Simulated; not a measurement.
**Run report: Cs$_{2}$SnI$_{6}$, field-gradient calculation (part 2 of 2)**

Cs$_{2}$SnI$_{6}$ (Fm-3m, 9 atoms in the cell); DFT, PBE, plane-wave PAW, default files, with spin-orbit coupling; cutoff 420 eV, 5×5×5 k-mesh, Fermi–Dirac smearing of 0.02 eV. It belongs to a series of runs on one base structure; here: spin-orbit coupling at the relaxed positions.

Geometry of the input (Å; fractional positions):
```
0.0000  5.8150  5.8150
5.8150  0.0000  5.8150
5.8150  5.8150  0.0000
Cs 0.2500  0.2500  0.2500
Cs 0.7500  0.7500  0.7500
Sn 0.0000  0.0000  0.0000
I  0.7512  0.2488  0.2488
I  0.2488  0.7512  0.2488
I  0.2488  0.7512  0.7512
I  0.7512  0.2488  0.7512
I  0.2488  0.2488  0.7512
I  0.7512  0.7512  0.2488
```

Output, continued
```
  k-point 2: bands = ["-40.1264", "-40.1264", "-40.1264", "-40.1264", "-40.1264", "-40.1264", "-40.1263", "-40.1263", "-40.1262", "-40.1262", "-40.1261", "-40.1261", "-39.9985", "-39.9985", "-39.9984", "-39.9984", "-39.9984", "-39.9984", "-39.9984", "-39.9984", "-39.9983", "-39.9983", "-39.9982", "-39.9982", "-38.4248", "-38.4248", "-38.4247", "-38.4247", "-38.4245", "-38.4245", "-38.4245", "-38.4245", "-38.4244", "-38.4244", "-38.4244", "-38.4244", "-38.3658", "-38.3658", "-38.3657", "-38.3657",
      "-38.3655", "-38.3655", "-38.3654", "-38.3654", "-38.3653", "-38.3653", "-38.3653", "-38.3653", "-38.2563", "-38.2563", "-38.2563", "-38.2563", "-38.2563", "-38.2563", "-38.2562", "-38.2562", "-38.2561", "-38.2561", "-38.2561", "-38.2561", "-17.2183", "-17.2183", "-17.2183", "-17.2183", "-16.1908", "-16.1908", "-16.1908", "-16.1908", "-16.1616", "-16.1616", "-15.7235", "-15.7235", "-15.7223", "-15.7223", "-7.3643", "-7.3643", "-6.9094", "-6.9094", "-6.6627", "-6.6627",
      "-6.6564", "-6.6564", "-6.4813", "-6.4813", "-6.4801", "-6.4801", "-3.7095", "-3.7095", "-3.6996", "-3.6996", "-2.1393", "-2.1393", "-2.1171", "-2.1171", "-2.1151", "-2.1151", "-2.0868", "-2.0868", "-1.8672", "-1.8672", "1.0767", "1.0767", "1.6943", "1.6943", "1.8866", "1.8866", "2.4295", "2.4295", "2.4602", "2.4602", "2.8898", "2.8898", "3.0462", "3.0462", "3.2614", "3.2614", "3.3536", "3.3536", "3.4643", "3.4643",
      "3.5647", "3.5647", "3.9775", "3.9775", "4.0280", "4.0280", "4.2220", "4.2220", "4.4692", "4.4692", "4.5422", "4.5422", "4.6965", "4.6965", "5.6721", "5.6721", "8.1275", "8.1275", "9.4980", "9.4980", "9.6719", "9.6719", "9.7974", "9.7974", "9.8817", "9.8817", "9.9002", "9.9002", "9.9076", "9.9076", "10.4456", "10.4456", "10.4462", "10.4462", "10.6851", "10.6851", "11.0447", "11.0447", "11.0608", "11.0608",
      "11.0676", "11.0676"]
  k-point 9: bands = ["-40.1264", "-40.1264", "-40.1264", "-40.1264", "-40.1263", "-40.1263", "-40.1263", "-40.1263", "-40.1262", "-40.1262", "-40.1261", "-40.1261", "-39.9985", "-39.9985", "-39.9984", "-39.9984", "-39.9984", "-39.9984", "-39.9984", "-39.9984", "-39.9983", "-39.9983", "-39.9983", "-39.9983", "-38.4248", "-38.4248", "-38.4247", "-38.4247", "-38.4246", "-38.4246", "-38.4246", "-38.4246", "-38.4244", "-38.4244", "-38.4244", "-38.4244", "-38.3658", "-38.3658", "-38.3657", "-38.3657",
      "-38.3655", "-38.3655", "-38.3655", "-38.3655", "-38.3653", "-38.3653", "-38.3653", "-38.3653", "-38.2563", "-38.2563", "-38.2563", "-38.2563", "-38.2563", "-38.2563", "-38.2562", "-38.2562", "-38.2562", "-38.2562", "-38.2561", "-38.2561", "-17.2183", "-17.2183", "-17.2183", "-17.2183", "-16.1908", "-16.1908", "-16.1908", "-16.1908", "-16.1617", "-16.1617", "-15.7232", "-15.7232", "-15.7225", "-15.7225", "-7.3228", "-7.3228", "-6.8530", "-6.8530", "-6.7470", "-6.7470",
      "-6.7069", "-6.7069", "-6.5258", "-6.5258", "-6.4410", "-6.4410", "-3.6972", "-3.6972", "-3.6923", "-3.6923", "-2.1187", "-2.1187", "-2.0986", "-2.0986", "-2.0930", "-2.0930", "-2.0828", "-2.0828", "-1.7724", "-1.7724", "1.3388", "1.3388", "1.5694", "1.5694", "1.7863", "1.7863", "2.3239", "2.3239", "2.4802", "2.4802", "2.8378", "2.8378", "3.1426", "3.1426", "3.2524", "3.2524", "3.3822", "3.3822", "3.4861", "3.4861",
      "3.5889", "3.5889", "3.6916", "3.6916", "3.8269", "3.8269", "4.1138", "4.1138", "4.2406", "4.2406", "4.3571", "4.3571", "4.4956", "4.4956", "6.0102", "6.0102", "8.8077", "8.8077", "9.2267", "9.2267", "9.5439", "9.5439", "10.3592", "10.3592", "10.5660", "10.5660", "10.5764", "10.5764", "10.6585", "10.6585", "10.7089", "10.7089", "10.7708", "10.7708", "10.8462", "10.8462", "11.4129", "11.4129", "11.4303", "11.4303",
      "11.5246", "11.5246"]
--- Löwdin populations: 9 sites ---
  site symbol       q [e]
     0     Cs      8.2913
     1     Cs      8.2913
     2     Sn     13.4952
     3      I     17.2664
     4      I     17.2664
     5      I     17.2664
     6      I     17.2664
     7      I     17.2664
     8      I     17.2664
  spilling = 0.002417 (of n_electrons = 134.000000)
```

File populations.tsv
```
# site	symbol	l	j	q
# orbitals = lowdin
# n_electrons = 134.000000
# spilling = 0.002417
0	Cs	0_5S	0.5	1.996462
0	Cs	0_6S	0.5	0.301171
0	Cs	1_5P	0.5	1.998278
0	Cs	1_5P	1.5	3.995344
1	Cs	0_5S	0.5	1.996462
1	Cs	0_6S	0.5	0.301171
1	Cs	1_5P	0.5	1.998278
1	Cs	1_5P	1.5	3.995344
2	Sn	0_5S	0.5	1.417079
2	Sn	1_5P	0.5	0.744146
2	Sn	1_5P	1.5	1.335015
2	Sn	2_4D	1.5	3.999582
2	Sn	2_4D	2.5	5.999405
3	I	0_5S	0.5	1.926798
3	I	1_5P	0.5	1.854534
3	I	1_5P	1.5	3.485515
3	I	2_4D	1.5	3.999831
3	I	2_4D	2.5	5.999723
4	I	0_5S	0.5	1.926798
4	I	1_5P	0.5	1.854534
4	I	1_5P	1.5	3.485515
4	I	2_4D	1.5	3.999831
4	I	2_4D	2.5	5.999723
5	I	0_5S	0.5	1.926798
5	I	1_5P	0.5	1.854534
5	I	1_5P	1.5	3.485515
5	I	2_4D	1.5	3.999831
5	I	2_4D	2.5	5.999723
6	I	0_5S	0.5	1.926798
6	I	1_5P	0.5	1.854534
6	I	1_5P	1.5	3.485515
6	I	2_4D	1.5	3.999831
6	I	2_4D	2.5	5.999723
7	I	0_5S	0.5	1.926798
7	I	1_5P	0.5	1.854534
7	I	1_5P	1.5	3.485515
7	I	2_4D	1.5	3.999831
7	I	2_4D	2.5	5.999723
8	I	0_5S	0.5	1.926798
8	I	1_5P	0.5	1.854534
8	I	1_5P	1.5	3.485515
8	I	2_4D	1.5	3.999831
8	I	2_4D	2.5	5.999723
```

File rho_z.tsv
```
# z_ang	rho[e/angstrom^3]	m_x[e/angstrom^3]	m_y[e/angstrom^3]	m_z[e/angstrom^3]	m_norm[e/angstrom^3]
# format = dft-planar-average/11
# lattice	0.000000000	5.815000000	5.815000000
# lattice	5.815000000	0.000000000	5.815000000
# lattice	5.815000000	5.815000000	0.000000000
# sites	9
# site	55	2.907500000	2.907500000	2.907500000
# site	55	8.722500000	8.722500000	8.722500000
# site	50	0.000000000	0.000000000	0.000000000
# site	53	2.892998581	5.815000000	5.815000000
# site	53	5.815000000	2.892998581	5.815000000
# site	53	8.737001419	5.815000000	5.815000000
# site	53	5.815000000	8.737001419	5.815000000
# site	53	5.815000000	5.815000000	2.892998581
# site	53	5.815000000	5.815000000	8.737001419
0.000000	2.590247e-1	0.000000e0	0.000000e0	0.000000e0	0.000000e0
0.137061	2.502771e-1	0.000000e0	0.000000e0	0.000000e0	0.000000e0
0.274122	2.278902e-1	0.000000e0	0.000000e0	0.000000e0	0.000000e0
0.411183	2.011584e-1	0.000000e0	0.000000e0	0.000000e0	0.000000e0
0.548243	1.802183e-1	0.000000e0	0.000000e0	0.000000e0	0.000000e0
0.685304	1.718835e-1	0.000000e0	0.000000e0	0.000000e0	0.000000e0
0.822365	1.786386e-1	0.000000e0	0.000000e0	0.000000e0	0.000000e0
0.959426	1.992546e-1	0.000000e0	0.000000e0	0.000000e0	0.000000e0
1.096487	2.307568e-1	0.000000e0	0.000000e0	0.000000e0	0.000000e0
1.233548	2.792361e-1	0.000000e0	0.000000e0	0.000000e0	0.000000e0
1.370609	3.633916e-1	0.000000e0	0.000000e0	0.000000e0	0.000000e0
1.507670	4.922284e-1	0.000000e0	0.000000e0	0.000000e0	0.000000e0
1.644730	6.468603e-1	0.000000e0	0.000000e0	0.000000e0	0.000000e0
1.781791	7.908365e-1	0.000000e0	0.000000e0	0.000000e0	0.000000e0
1.918852	8.890590e-1	0.000000e0	0.000000e0	0.000000e0	0.000000e0
2.055913	9.189896e-1	0.000000e0	0.000000e0	0.000000e0	0.000000e0
2.192974	8.741192e-1	0.000000e0	0.000000e0	0.000000e0	0.000000e0
2.330035	7.637574e-1	0.000000e0	0.000000e0	0.000000e0	0.000000e0
2.467096	6.127142e-1	0.000000e0	0.000000e0	0.000000e0	0.000000e0
2.604156	4.568611e-1	0.000000e0	0.000000e0	0.000000e0	0.000000e0
2.741217	3.305330e-1	0.000000e0	0.000000e0	0.000000e0	0.000000e0
2.878278	2.477032e-1	0.000000e0	0.000000e0	0.000000e0	0.000000e0
3.015339	1.953848e-1	0.000000e0	0.000000e0	0.000000e0	0.000000e0
3.152400	1.545922e-1	0.000000e0	0.000000e0	0.000000e0	0.000000e0
3.289461	1.195356e-1	0.000000e0	0.000000e0	0.000000e0	0.000000e0
3.426522	9.136382e-2	0.000000e0	0.000000e0	0.000000e0	0.000000e0
3.563582	6.991626e-2	0.000000e0	0.000000e0	0.000000e0	0.000000e0
3.700643	5.453688e-2	0.000000e0	0.000000e0	0.000000e0	0.000000e0
3.837704	4.430609e-2	0.000000e0	0.000000e0	0.000000e0	0.000000e0
3.974765	3.845089e-2	0.000000e0	0.000000e0	0.000000e0	0.000000e0
4.111826	3.658711e-2	0.000000e0	0.000000e0	0.000000e0	0.000000e0
4.248887	3.845089e-2	0.000000e0	0.000000e0	0.000000e0	0.000000e0
4.385948	4.430609e-2	0.000000e0	0.000000e0	0.000000e0	0.000000e0
4.523009	5.453688e-2	0.000000e0	0.000000e0	0.000000e0	0.000000e0
4.660069	6.991626e-2	0.000000e0	0.000000e0	0.000000e0	0.000000e0
4.797130	9.136382e-2	0.000000e0	0.000000e0	0.000000e0	0.000000e0
4.934191	1.195356e-1	0.000000e0	0.000000e0	0.000000e0	0.000000e0
5.071252	1.545922e-1	0.000000e0	0.000000e0	0.000000e0	0.000000e0
5.208313	1.953848e-1	0.000000e0	0.000000e0	0.000000e0	0.000000e0
5.345374	2.477032e-1	0.000000e0	0.000000e0	0.000000e0	0.000000e0
5.482435	3.305330e-1	0.000000e0	0.000000e0	0.000000e0	0.000000e0
5.619495	4.568611e-1	0.000000e0	0.000000e0	0.000000e0	0.000000e0
5.756556	6.127142e-1	0.000000e0	0.000000e0	0.000000e0	0.000000e0
5.893617	7.637574e-1	0.000000e0	0.000000e0	0.000000e0	0.000000e0
6.030678	8.741192e-1	0.000000e0	0.000000e0	0.000000e0	0.000000e0
6.167739	9.189896e-1	0.000000e0	0.000000e0	0.000000e0	0.000000e0
6.304800	8.890590e-1	0.000000e0	0.000000e0	0.000000e0	0.000000e0
6.441861	7.908365e-1	0.000000e0	0.000000e0	0.000000e0	0.000000e0
6.578921	6.468603e-1	0.000000e0	0.000000e0	0.000000e0	0.000000e0
6.715982	4.922284e-1	0.000000e0	0.000000e0	0.000000e0	0.000000e0
6.853043	3.633916e-1	0.000000e0	0.000000e0	0.000000e0	0.000000e0
6.990104	2.792361e-1	0.000000e0	0.000000e0	0.000000e0	0.000000e0
7.127165	2.307568e-1	0.000000e0	0.000000e0	0.000000e0	0.000000e0
7.264226	1.992546e-1	0.000000e0	0.000000e0	0.000000e0	0.000000e0
7.401287	1.786386e-1	0.000000e0	0.000000e0	0.000000e0	0.000000e0
7.538348	1.718835e-1	0.000000e0	0.000000e0	0.000000e0	0.000000e0
7.675408	1.802183e-1	0.000000e0	0.000000e0	0.000000e0	0.000000e0
7.812469	2.011584e-1	0.000000e0	0.000000e0	0.000000e0	0.000000e0
7.949530	2.278902e-1	0.000000e0	0.000000e0	0.000000e0	0.000000e0
8.086591	2.502771e-1	0.000000e0	0.000000e0	0.000000e0	0.000000e0
```

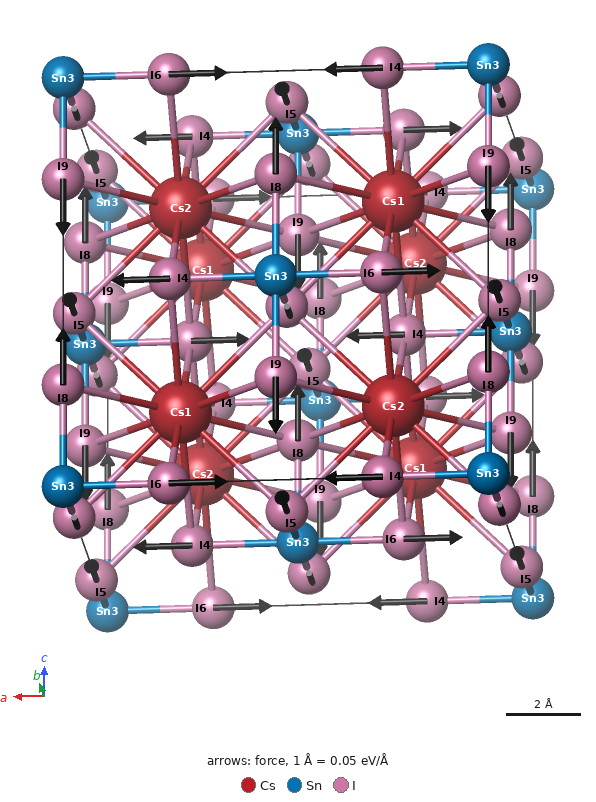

Figure 1. Forces on the atoms as black arrows (ball-and-stick view of the cell 4 times as large as that of the calculation, set on its symmetry axes, seen at an oblique angle; atoms are numbered from 1 in the order of the input). The largest act on all 6 I atoms (0.08 eV/Å). The geometry is not a stationary point of this energy.

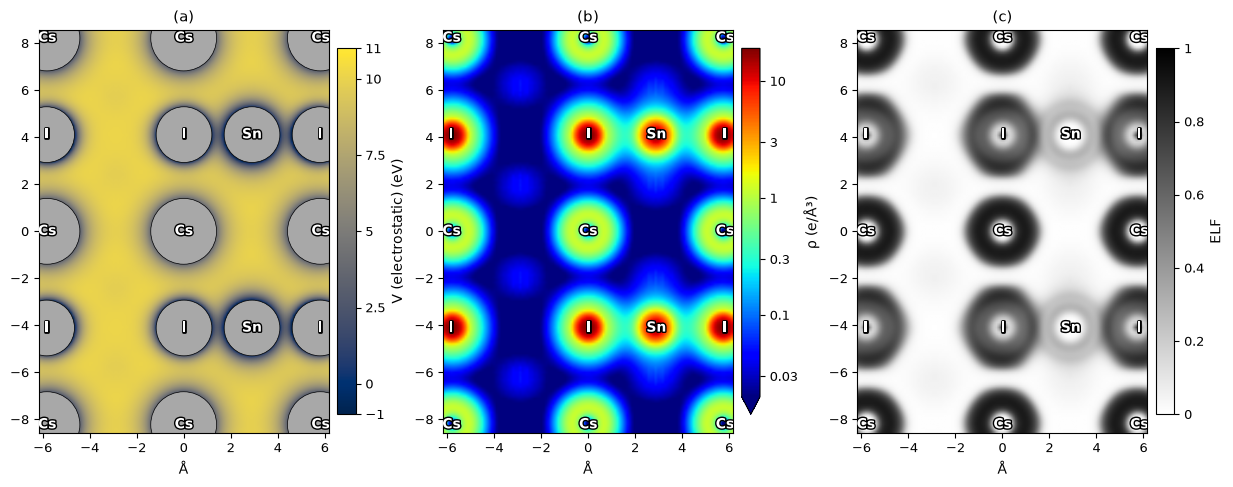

Figure 2. (a) electrostatic potential energy of an electron; (b) valence electron density; (c) electron localisation function on the (011) plane of the conventional cell. Grey discs, where drawn, cover atomic cores. Sn–I (2.89 Å): the density is about 0.35 e/Å³ at the midpoint; the ELF is about 0.60 at the midpoint. Cs–I (4.11 Å): ρ at the midpoint is about 0.04 e/Å³; the ELF peaks at about 0.80 in the valence shell of I, 1.3 Å from its nucleus, and drops to about 0.05 between the two atoms, which marks a largely ionic contact. Away from the nuclei the density in this plane falls to 0.005 e/Å³ at its lowest. The strong features right at Cs lie inside the PAW spheres (semicore, d or f shells) and say nothing about bonding. Outside the cores the potential energy rises away from the atoms and is highest about 2.9 Å from the nearest atoms; outside the discs it spans about 11 eV, and its zero is arbitrary. In a PAW calculation such maps are meaningful between the atoms, not at the nuclei.

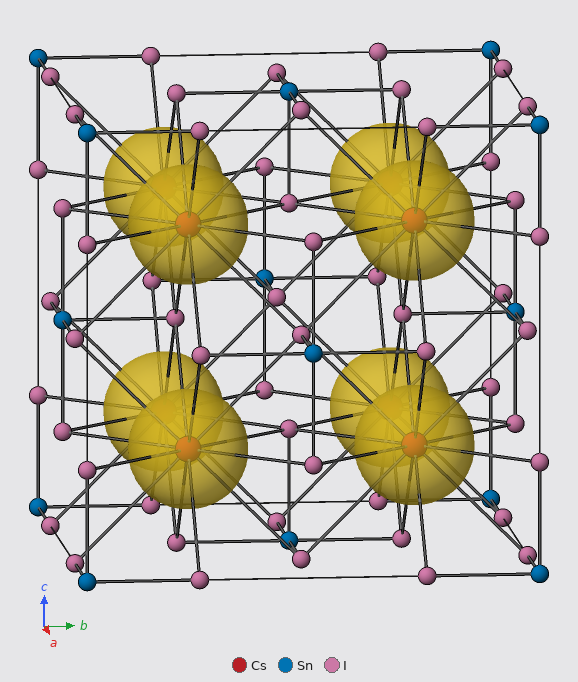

Figure 3. Isosurface of the valence pseudo-density at 0.1 e/Å³ (yellow), seen at an oblique angle. Sticks mark near contacts. The outline is the cell set on symmetry axes. At this value the density breaks into separate islands; it holds about 95 % of the electrons treated as valence (semicore included). It is pinched off along the Cs–I (4.11 Å) contacts. On the grid the lowest density along these lines, outside the cores, is 0.33 e/Å³ (Sn–I, 2.89 Å) and 0.04 e/Å³ (Cs–I, 4.11 Å).

Cost: the run behind this (9 atoms in its input) took 1.8 min of wall time on 4 threads of Arm Neoverse V1, with a peak memory of 3.8 GiB. The command was `dft run input.yaml --threads 4 --pin off --max-ram 8192MiB --backend cpu --events-out ev --progress --plain --runs-dir out`. The host was shared with other jobs. The program was a development build.
